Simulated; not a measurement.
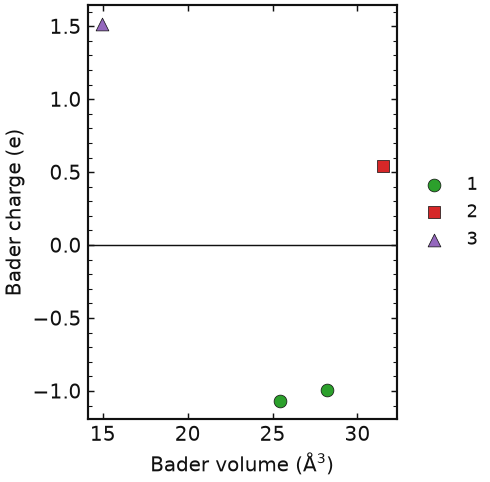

Bader charges of the atoms (positive: electrons lost), against the volumes of their basins.

Calculation on ErTlS₂, space group P1, 4 atoms in the cell, a distorted cell; a = 3.99 Å, b = 3.91 Å, c = 7.72 Å, α = 104.71°, β = 104.29°, γ = 60.11°.

Method: DFT with PBE, PAW plane waves, Ueff = 4.24 eV on Er f, no spin polarisation, 5×5×3 k mesh, 420 eV cutoff, Methfessel-Paxton smearing of 0.03 eV.

Which number is which element?

1 is S; 2 is Tl; 3 is Er. The Bader charges are Er +1.51 e, Tl +0.54 e and S from −1.07 to −0.99 e.

The open f shell carries no moment in this run, so this isn't likely the ground state. This magnetic state lies 854 meV an atom above the lowest one found. The atoms aren't at rest in this cell (largest force 4.9 eV/Å), so the relaxed material can differ. The cell is at 10 GPa in this functional. Spin-orbit coupling is left out, which matters for Tl and Er.

Cost: the run behind this (4 atoms in its input) took 2 min of wall time on one thread (processor not recorded). The program was a development build.
